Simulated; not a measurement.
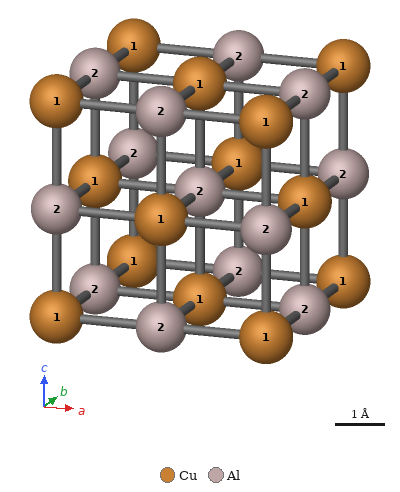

**Figure 1.** The input geometry (ball-and-stick view of the cell 4 times as large as that of the calculation, set on its symmetry axes, seen slightly off an axis; atoms are numbered from 1 in the order of the input).

# Geometry relaxation, with input and output: AlCu

System: AlCu (Fm-3m, 2 atoms in the cell).
Method: DFT, PBE, PAW with the program's default frozen-core files, scalar-relativistic, no spin polarisation.

The structure was built on a prototype by a generator; it need not be a known phase. Its volume is 0.78 times that of the source entry. It belongs to a series of runs on one base structure; here: rocksalt relaxed under pressure, PAW files. Figures and captions count atoms from 1; the log counts them from 0 in places.

### What the program printed
```
Engine: dft, x86_64-unknown-linux-gnu
Pseudopotentials: kind: paw
Pseudopotential: Cu, paw, valence charge 19, recommended cutoff 420 eV (normal), Cu.paw
Pseudopotential: Al, paw, valence charge 3, recommended cutoff 420 eV (normal), Al.paw
Functional definition: PBE
  parameter kappa = 0.804
  parameter beta = 0.06672455060314922
  exchange = pbe_x(kappa = kappa, mu = beta*pi^2/3)
  correlation = pbe_c(beta = beta)
Crystal: 2 atoms, lattice volume = 25.128 Å³
Basis set: ecut = 420 eV, 531 PW (Γ), exchange–correlation on 48×48×48 points (8 copies of the dense FFT grid, shifted against one another)
Bands: 15, of which v1, the nominal top of the filled ones, is band 11 counted from 1 (10 counted from 0)
Symmetry: 48 space group operations
Space group: Fm-3m (ITA 225), of the structure as read, at distance tolerance 2.9e-5 Å
k-points: 104 of 2744
Non-local potential: Cu, projectors of the file, l = 0: 3, l = 1: 2, l = 2: 3, l = 3: 1
Non-local potential: Al, projectors of the file, l = 0: 2, l = 1: 2, l = 2: 1
PAW form: soft (Blöchl's): semilocal exchange-correlation on the pseudo side does not see the compensation charge
PAW one-centre angular grid: Cu, 590 points (default); XC on 64 Gauss nodes
PAW one-centre angular grid: Al, 110 points (default); XC on 64 Gauss nodes
Initial density: superposition of atomic densities (neutral atoms: chi_scale 0, normalization atom), corrected by the library's trained network
Initial wavefunctions: pseudopotential atomic-orbital guess
Functional: x = pbe(κ = 0.804, μ = 0.2195149727645171), c = pbe(β = 0.06672455060314922)
SCF iter   1: F=—  HF=-7161.640643 eV  |F-HF|=—  |Δ(HF+E_count)|=         —  Δρ=8.46e-3  dr2=1.07e-2  ethr=1.77e-3  ⟨swp⟩=4.8  Hψ=7208  notcnv=0
preconditioner: auto → none  [metal: Δε(μ)=0.068 eV  Ē_g=10.231 eV  σ=0.080 eV  W_gap=0.21  n_scr=8 (ndim 8)  ℏωp=27.7 eV  f_vac=0.000  D(μ)=0.71/eV (n_scr^D=0)  sad-step TF]
SCF iter   2: F=—  HF=-7161.639107 eV  |F-HF|=—  |Δ(HF+E_count)|=   1.54e-3  Δρ=2.41e-3  dr2=1.08e-3  ethr=4.85e-5  ⟨swp⟩=2.4  Hψ=3054  notcnv=0  defer=6
SCF iter   3: F=—  HF=-7161.638815 eV  |F-HF|=—  |Δ(HF+E_count)|=   2.92e-4  Δρ=9.54e-4  dr2=1.55e-4  ethr=4.92e-6  ⟨swp⟩=1.6  Hψ=1887  notcnv=0  defer=6
SCF iter   4: F=—  HF=-7161.638790 eV  |F-HF|=—  |Δ(HF+E_count)|=   2.49e-5  Δρ=8.29e-5  dr2=3.69e-7  ethr=7.04e-7  ⟨swp⟩=2.4  Hψ=2114  notcnv=0  defer=6
SCF iter   5: F=—  HF=-7161.638800 eV  |F-HF|=—  |Δ(HF+E_count)|=   9.95e-6  Δρ=9.74e-6  dr2=1.74e-8  ethr=1.68e-9  ⟨swp⟩=2.0  Hψ=2697  notcnv=0  defer=6
SCF iter   6: F=-7161.638800 eV  HF=-7161.638800 eV  |F-HF|=2.91e-11  |Δ(HF+E_count)|=   1.51e-9  Δρ=2.32e-6  dr2=7.71e-10  ethr=7.93e-11  ⟨swp⟩=2.5  Hψ=5033  notcnv=0
SCF 1 converged in 6 iterations: F = -7161.638800 eV  dr2 = 7.71e-10
  greatest PAW one-centre occupation: 1.000 electrons in one spin orbital (limit 2), on the Cu atom at site 0 (counted from 0), in its partial waves of l = 0
relax step   1: F+E_penalty+E_count = -7161.63879992 eV  Δ(F+E_penalty+E_count) = +0.000e0 eV  max|allowed force component| = 8.217e-31 eV/Å  Δτ_max = 0.0000 Å  P = +34.355 GPa  Ω = 25.128 Å³  (6 SCF iters, dr2 threshold 1.00e-7 eV, accepted)
Crystal: 2 atoms, lattice volume = 25.158 Å³
Initial density: handed on by an earlier stage of this run
Initial wavefunctions: those handed on with the density
iter 1 solved again at ethr=1.40e-7 eV; its pass at ethr=3.10e-3 eV (dr2=3.09e-5 eV) is discarded
SCF iter   1: F=—  HF=-7161.645133 eV  |F-HF|=—  |Δ(HF+E_count)|=         —  Δρ=4.12e-4  dr2=3.22e-5  ethr=1.40e-7  ⟨swp⟩=1.1  Hψ=7614  notcnv=0
preconditioner: auto → none  [metal: Δε(μ)=0.065 eV  Ē_g=10.275 eV  σ=0.080 eV  W_gap=0.20  n_scr=8 (ndim 8)  ℏωp=27.7 eV  f_vac=0.000  D(μ)=0.70/eV (n_scr^D=0)]
SCF iter   2: F=—  HF=-7161.645126 eV  |F-HF|=—  |Δ(HF+E_count)|=   7.01e-6  Δρ=6.53e-5  dr2=3.12e-7  ethr=1.40e-7  ⟨swp⟩=2.2  Hψ=2055  notcnv=0
SCF iter   3: F=—  HF=-7161.645125 eV  |F-HF|=—  |Δ(HF+E_count)|=   4.48e-7  Δρ=2.81e-5  dr2=2.09e-7  ethr=1.42e-9  ⟨swp⟩=2.0  Hψ=2699  notcnv=0
iter 4 did not close the SCF: its close was put off for the readings that it lacked (scf_convergence_deferred on its scf_iter line)
SCF iter   4: F=-7161.645125 eV  HF=-7161.645125 eV  |F-HF|=3.04e-8  |Δ(HF+E_count)|=   3.63e-8  Δρ=1.13e-5  dr2=3.35e-8  ethr=9.48e-10  ⟨swp⟩=1.9  Hψ=2126  notcnv=0
iter 5 did not close the SCF: its close was put off for the readings that it lacked (scf_convergence_deferred on its scf_iter line)
SCF iter   5: F=-7161.645125 eV  HF=-7161.645125 eV  |F-HF|=1.91e-9  |Δ(HF+E_count)|=   2.53e-9  Δρ=2.83e-6  dr2=2.11e-9  ethr=1.52e-10  ⟨swp⟩=2.5  Hψ=2219  notcnv=0
SCF iter   6: F=-7161.645125 eV  HF=-7161.645125 eV  |F-HF|=3.27e-11  |Δ(HF+E_count)|=  1.77e-10  Δρ=3.51e-7  dr2=3.38e-11  ethr=9.59e-12  ⟨swp⟩=1.5  Hψ=4329  notcnv=0
SCF 2 converged in 6 iterations: F = -7161.645125 eV  dr2 = 3.38e-11
relax step   2: F+E_penalty+E_count = -7161.64512517 eV  Δ(F+E_penalty+E_count) = -6.325e-3 eV  max|allowed force component| = 2.958e-31 eV/Å  Δτ_max = 0.0000 Å  P = +34.103 GPa  Ω = 25.158 Å³  energy of the carried Pulay correction = -1.565e-5 eV  (6 SCF iters, dr2 threshold 2.00e-7 eV, accepted)
Crystal: 2 atoms, lattice volume = 25.170 Å³
iter 1 solved again at ethr=2.39e-8 eV; its pass at ethr=3.10e-3 eV (dr2=5.26e-6 eV) is discarded
SCF iter   1: F=—  HF=-7161.647699 eV  |F-HF|=—  |Δ(HF+E_count)|=         —  Δρ=1.70e-4  dr2=5.48e-6  ethr=2.39e-8  ⟨swp⟩=1.1  Hψ=7610  notcnv=0
preconditioner: auto → none  [metal: Δε(μ)=0.064 eV  Ē_g=10.269 eV  σ=0.080 eV  W_gap=0.20  n_scr=8 (ndim 8)  ℏωp=27.7 eV  f_vac=0.000  D(μ)=0.70/eV (n_scr^D=0)]
SCF iter   2: F=—  HF=-7161.647697 eV  |F-HF|=—  |Δ(HF+E_count)|=   1.89e-6  Δρ=2.68e-5  dr2=5.25e-8  ethr=2.39e-8  ⟨swp⟩=2.2  Hψ=2047  notcnv=0
SCF iter   3: F=—  HF=-7161.647697 eV  |F-HF|=—  |Δ(HF+E_count)|=   7.61e-8  Δρ=1.16e-5  dr2=3.54e-8  ethr=2.39e-10  ⟨swp⟩=2.0  Hψ=2699  notcnv=0
iter 4 did not close the SCF: its close was put off for the readings that it lacked (scf_convergence_deferred on its scf_iter line)
SCF iter   4: F=-7161.647697 eV  HF=-7161.647697 eV  |F-HF|=5.25e-9  |Δ(HF+E_count)|=   6.19e-9  Δρ=4.70e-6  dr2=5.77e-9  ethr=1.61e-10  ⟨swp⟩=1.8  Hψ=2054  notcnv=0
iter 5 did not close the SCF: its close was put off for the readings that it lacked (scf_convergence_deferred on its scf_iter line)
SCF iter   5: F=-7161.647697 eV  HF=-7161.647697 eV  |F-HF|=3.14e-10  |Δ(HF+E_count)|=  4.63e-10  Δρ=1.16e-6  dr2=3.50e-10  ethr=2.62e-11  ⟨swp⟩=2.5  Hψ=2218  notcnv=0
SCF iter   6: F=-7161.647697 eV  HF=-7161.647697 eV  |F-HF|=3.64e-12  |Δ(HF+E_count)|=  3.18e-11  Δρ=1.41e-7  dr2=5.45e-12  ethr=1.59e-12  ⟨swp⟩=1.6  Hψ=4367  notcnv=0
SCF 3 converged in 6 iterations: F = -7161.647697 eV  dr2 = 5.45e-12
relax step   3: F+E_penalty+E_count = -7161.64769656 eV  Δ(F+E_penalty+E_count) = -2.571e-3 eV  max|allowed force component| = 2.753e-31 eV/Å  Δτ_max = 0.0000 Å  P = +34.000 GPa  Ω = 25.170 Å³  energy of the carried Pulay correction = -2.204e-5 eV  (6 SCF iters, dr2 threshold 2.65e-8 eV, accepted)
Initial wavefunctions: pseudopotential atomic-orbital guess (no wavefunctions were taken with the density)
iter 1 solved again at ethr=4.05e-9 eV; its pass at ethr=3.10e-3 eV (dr2=8.92e-7 eV) is discarded
SCF iter   1: F=—  HF=-7161.647728 eV  |F-HF|=—  |Δ(HF+E_count)|=         —  Δρ=3.88e-6  dr2=6.46e-10  ethr=4.05e-9  ⟨swp⟩=3.9  Hψ=11989  notcnv=0
preconditioner: auto → none  [metal: Δε(μ)=0.065 eV  Ē_g=10.268 eV  σ=0.080 eV  W_gap=0.20  n_scr=8 (ndim 8)  ℏωp=27.7 eV  f_vac=0.000  D(μ)=0.70/eV (n_scr^D=0)]
SCF iter   2: F=—  HF=-7161.647727 eV  |F-HF|=—  |Δ(HF+E_count)|=   1.01e-6  Δρ=1.95e-6  dr2=2.02e-10  ethr=2.94e-12  ⟨swp⟩=2.3  Hψ=2811  notcnv=0
SCF iter   3: F=—  HF=-7161.647727 eV  |F-HF|=—  |Δ(HF+E_count)|=  2.79e-10  Δρ=4.64e-7  dr2=7.05e-12  ethr=1.00e-12  ⟨swp⟩=2.1  Hψ=1965  notcnv=0
iter 4 did not close the SCF: its close was put off for the readings that it lacked (scf_convergence_deferred on its scf_iter line)
SCF iter   4: F=-7161.647727 eV  HF=-7161.647727 eV  |F-HF|=1.82e-12  |Δ(HF+E_count)|=  2.27e-11  Δρ=1.02e-7  dr2=1.84e-12  ethr=1.00e-12  ⟨swp⟩=1.0  Hψ=1560  notcnv=0
iter 5 did not close the SCF: its close was put off for the readings that it lacked (scf_convergence_deferred on its scf_iter line)
SCF iter   5: F=-7161.647727 eV  HF=-7161.647727 eV  |F-HF|=0.00e0  |Δ(HF+E_count)|=  1.82e-12  Δρ=3.39e-8  dr2=2.61e-13  ethr=1.00e-12  ⟨swp⟩=1.0  Hψ=1560  notcnv=0
iter 6 did not close the SCF: its close was put off for the readings that it lacked (scf_convergence_deferred on its scf_iter line)
SCF iter   6: F=-7161.647727 eV  HF=-7161.647727 eV  |F-HF|=0.00e0  |Δ(HF+E_count)|=    0.00e0  Δρ=8.36e-9  dr2=1.60e-14  ethr=1.00e-12  ⟨swp⟩=1.0  Hψ=1560  notcnv=0
iter 7 did not close the SCF: its close was put off for the readings that it lacked (scf_convergence_deferred on its scf_iter line)
SCF iter   7: F=-7161.647727 eV  HF=-7161.647727 eV  |F-HF|=0.00e0  |Δ(HF+E_count)|=    0.00e0  Δρ=2.19e-9  dr2=1.14e-15  ethr=1.00e-12  ⟨swp⟩=1.0  Hψ=1560  notcnv=0
SCF iter   8: F=-7161.647727 eV  HF=-7161.647727 eV  |F-HF|=4.55e-12  |Δ(HF+E_count)|=  2.73e-12  Δρ=4.07e-10  dr2=3.66e-17  ethr=1.00e-12  ⟨swp⟩=1.7  Hψ=3749  notcnv=0
SCF 4 converged in 8 iterations: F = -7161.647727 eV  dr2 = 3.66e-17
relax step   4: F+E_penalty+E_count = -7161.64772742 eV  Δ(F+E_penalty+E_count) = -3.085e-5 eV  max|allowed force component| = 4.109e-31 eV/Å  Δτ_max = 0.0000 Å  P = +34.000 GPa  Ω = 25.170 Å³  stress off target by 1.87e-5 GPa  SCF on the basis re-selected at this cell (its energy is not comparable with the rows above)  (8 SCF iters)
```

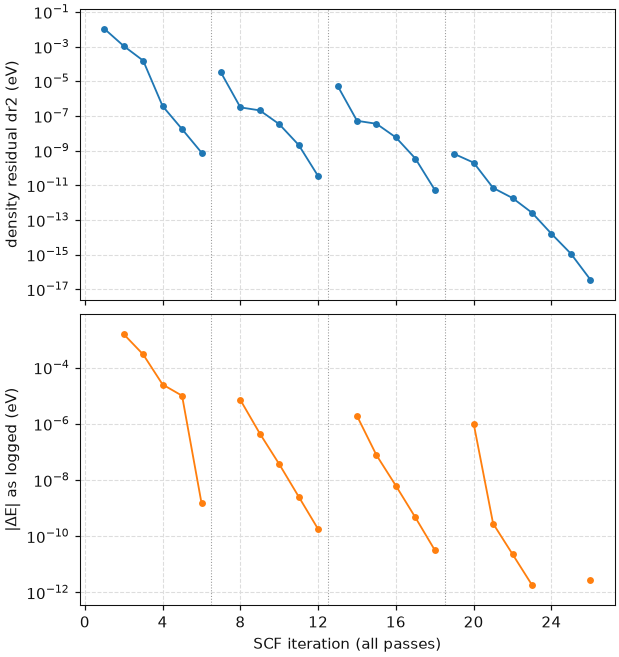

**Figure 2.** Convergence of the self-consistent field: density residual dr2 and size of the energy change against the SCF iteration. The dotted lines part the SCF passes of the relaxation: geometry steps, rejected trials and re-solves on a re-selected basis. The passes take 6, 6, 6 and 8 iterations.

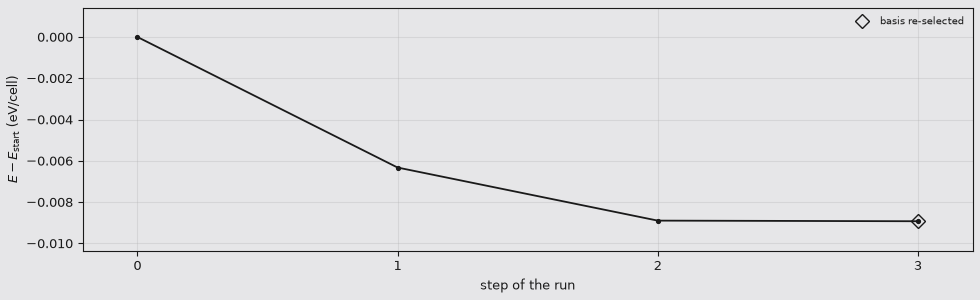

**Figure 3.** Progress of the relaxation, step by step (the first geometry is step 0 here and step 1 in the log). The energy falls by 8.9 meV per cell of the calculation in 2 geometry steps. All forces vanish by symmetry, so only the cell relaxes. Pressure: 34.36 GPa at the start and 34.00 GPa at the end. No atom moves by more than 0.005 Å relative to the cell. A last SCF at the same geometry on a re-selected plane-wave basis shifts the energy by next to nothing (0.0 meV per cell of the calculation).

```
basis re-selected at this cell: Δ(F+E_penalty+E_count) = -3.085e-5 eV, ΔP = -0.000 GPa vs the last step (what re-selecting the basis moved, of the pressure what is left beyond the Pulay correction that the steps carried, after the strain that the cell walked since its last selection, with what the two solves' SCF thresholds leave and, on support functions, any second-order correction that the steps lacked; it is no measure of the basis error at this ecutwfc). This SCF's stress stands 1.87e-5 GPa from its target on what of the cell is left free (relax.cell.stress_tol is 3.00e-2 GPa) and its largest allowed force component is 4.11e-31 eV/Å (relax.f_tol is 5.00e-3 eV/Å): within both
SCF converged after 8 iterations
Free energy (F): -7161.647727 eV
Harris-Foulkes:  -7161.647727 eV  (|F-HF|=4.55e-12)
Internal energy: -7161.632616 eV  (E = F + TS)
E sigma→0 (E₀):  -7161.640172 eV
Entropy (-TS):   -0.015111 eV (-7.556 meV/atom)
Fermi energy:    13.645713 eV
--- Per-component energies (eV) ---
  E_band       = -419.933155
  E_kinetic    = 329.085432
  E_local      = -5073.383516  (includes V_loc(G=0)·N_el)
  E_nonlocal   = 397.213914
  E_hartree    = 2262.634003
  E_xc         = -132.200871
  E_vxc        = -148.359554  (∫ρ·V_xc dr)
  E_paw        = -2127.271879  (= ΣΔE_a)
  E_vpaw       = -449.757785  (= ΣTr[D̂ρ^β])
  E_aug_tail   = 0.000347  (compensation charges beyond the density's cutoff)
  E_ewald      = -2817.710046
  E_smearing   = -0.015111  (= −TS)
  E_closure    = 0.000000  (closes the sum)
  Σ components = -7161.647727   (vs F -7161.647727, Δ=0.00e0)
--- Forces (eV/Å), atoms counted from 1 ---
  atom   1  Cu    -0.00000000     0.00000000    -0.00000000
  atom   2  Al     0.00000000    -0.00000000     0.00000000
  max |Σ_I F_I| component: 2.47e-31 eV/Å
--- Stress (GPa, compression-positive) ---
       34.000019       0.000000      -0.000000
       -0.000000      34.000019       0.000000
       -0.000000       0.000000      34.000019
  P = ⅓ Tr σ = 34.0000 GPa (340.000 kbar)
--- Band table (eV; the first three rows and the last of 104) ---
  k-point 0: bands = ["-100.3799", "-57.7479", "-57.7479", "-57.7479", "2.1917", "9.1338", "9.1338", "9.1338", "9.1683", "9.1683", "20.3781", "20.3781", "20.3781", "23.6168", "23.6168"]
  k-point 1: bands = ["-100.3799", "-57.7481", "-57.7480", "-57.7480", "2.2996", "9.1103", "9.1369", "9.1369", "9.1730", "9.1730", "19.4332", "20.2713", "20.2713", "23.3750", "23.8768"]
  k-point 2: bands = ["-100.3798", "-57.7487", "-57.7481", "-57.7481", "2.6218", "9.0413", "9.0918", "9.0918", "9.2418", "9.2418", "17.5562", "20.0407", "20.0407", "23.1634", "24.4580"]
  k-point 103: bands = ["-100.3796", "-57.7510", "-57.7505", "-57.7498", "7.5640", "8.5146", "8.5821", "9.0131", "9.8584", "11.3432", "11.4935", "12.2275", "13.0669", "23.4349", "23.6535"]
--- Relaxed structure (3 steps of the walk, 3 accepted, 1 SCFs on fresh bases) ---
  F+E_penalty+E_count = -7161.64772742 eV   max|allowed force component| = 4.109e-31 eV/Å   (the final SCF, on the basis selected at the relaxed cell)
  cell:  # Å, volume = 25.1698 Å³
    - [-2.2824679213761785e-34, 2.326038232481372, 2.326038232481372]
    - [2.326038232481372, -3.8110795312448555e-34, 2.326038232481372]
    - [2.326038232481372, 2.326038232481372, -3.566760423026913e-34]
  atoms:
    - { symbol: Cu, position: [-1.2135442168169986e-37, 1.887735448382373e-37, 2.1574119410068056e-37] }
    - { symbol: Al, position: [0.5, 0.5, 0.5] }
```

### Trajectory as extended XYZ (Å, eV, eV/Å), 4 frames, from step=1 to step=4
```
2
Lattice="0.0000 2.3247 2.3247 2.3247 0.0000 2.3247 2.3247 2.3247 0.0000" Properties=species:S:1:pos:R:3:forces:R:3 step=1 energy=-7161.63880 pressure_GPa=34.36
Cu    0.0000    0.0000    0.0000    0.0000   0.0000   0.0000
Al    2.3247    2.3247    2.3247    0.0000   0.0000   0.0000
2
Lattice="0.0000 2.3257 2.3257 2.3257 0.0000 2.3257 2.3257 2.3257 0.0000" Properties=species:S:1:pos:R:3:forces:R:3 step=2 energy=-7161.64513 pressure_GPa=34.10
Cu    0.0000    0.0000    0.0000    0.0000   0.0000   0.0000
Al    2.3257    2.3257    2.3257    0.0000   0.0000   0.0000
2
Lattice="0.0000 2.3260 2.3260 2.3260 0.0000 2.3260 2.3260 2.3260 0.0000" Properties=species:S:1:pos:R:3:forces:R:3 step=3 energy=-7161.64770 pressure_GPa=34.00
Cu    0.0000    0.0000    0.0000    0.0000   0.0000   0.0000
Al    2.3260    2.3260    2.3260    0.0000   0.0000   0.0000
2
Lattice="0.0000 2.3260 2.3260 2.3260 0.0000 2.3260 2.3260 2.3260 0.0000" Properties=species:S:1:pos:R:3:forces:R:3 step=4 energy=-7161.64773 pressure_GPa=34.00
Cu    0.0000    0.0000    0.0000    0.0000   0.0000   0.0000
Al    2.3260    2.3260    2.3260    0.0000   0.0000   0.0000
```

This output came from the following input.

### Input file
```yaml
crystal:
  lattice:
    - [0.0, 2.3247496077, 2.3247496077]
    - [2.3247496077, 0.0, 2.3247496077]
    - [2.3247496077, 2.3247496077, 0.0]
  atoms:
    - { symbol: Cu, position: [0.0, 0.0, 0.0] }
    - { symbol: Al, position: [0.5, 0.5, 0.5] }
kpoints:
  mp_grid: { grid: [14, 14, 14] }
scf:
  occupations: { method: fermi_dirac, width: 0.08 }
hamiltonian:
  xc: pbe
  pseudopotentials: { kind: paw }
output:
  forces: true
  stress: true
  eigenvalues: true
relax:
  f_tol: 0.005
  max_steps: 40
  cell: { p_target: 34.0, stress_tol: 0.03 }
```

Launch command:
```bash
dft run input.yaml --threads 1 --pin off --max-ram 3584MiB --backend cpu --events-out ev --progress --plain --runs-dir out
```

### Results in brief

- outcome: converged
- space group (tolerance 0.01 Å): Fm-3m (225)
- electrons treated: 22
- free energy: −7161.6477 eV
- Fermi energy: 13.646 eV
- pressure: 34.00 GPa
- final volume: 25.17 Å³
- largest force (length of the vector) at the end: under 0.001 eV/Å
- final cell: a = 3.290 Å, b = 3.290 Å, c = 3.290 Å, α = 60.00°, β = 60.00°, γ = 60.00°
- hardware: 1 thread of Intel Xeon (Granite Rapids), 12 GiB of memory available, shared host
- wall time: 5.5 s
- peak memory: 0.4 GiB

### Notes

The cell was relaxed to the target pressure of the input; what is minimised is then the enthalpy E + pV.
